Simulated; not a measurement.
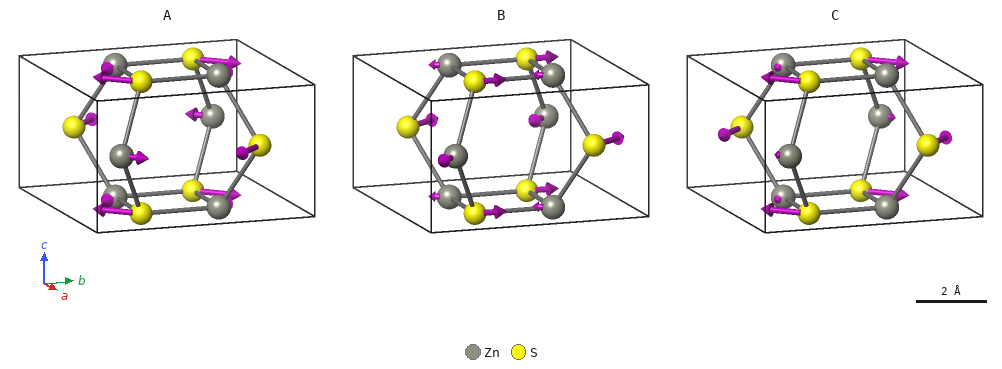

Modes of a crystal of ZnS (a generated structure), space group P4₂/mnm (No. 136), at the zone centre (one member of each degenerate set). Displacements are drawn as purple arrows; their common scale and sign are arbitrary. Style: ball-and-stick. Shown: the cell of the calculation, slightly off an axis.

Level of theory: DFT PBE, scalar-relativistic, plane waves, PAW.

Frequencies are those without the non-analytic (LO–TO) term.

### Give the symmetry species and the selection rules of each.

A is B₁g, Raman-active by symmetry (193 cm⁻¹). B is E_u, infrared-active by symmetry (240 cm⁻¹). C is A₂g, silent by symmetry (neither infrared- nor Raman-active) (270 cm⁻¹). The crystal has a centre of inversion, so no mode is both.

Cost: the PBE phonon run behind this needed 3.4 min of wall time on 4 threads of Intel Xeon Platinum 8259CL (Skylake/Cascade Lake), with a peak memory of 2.5 GiB. The host was shared, and the program was a development build.
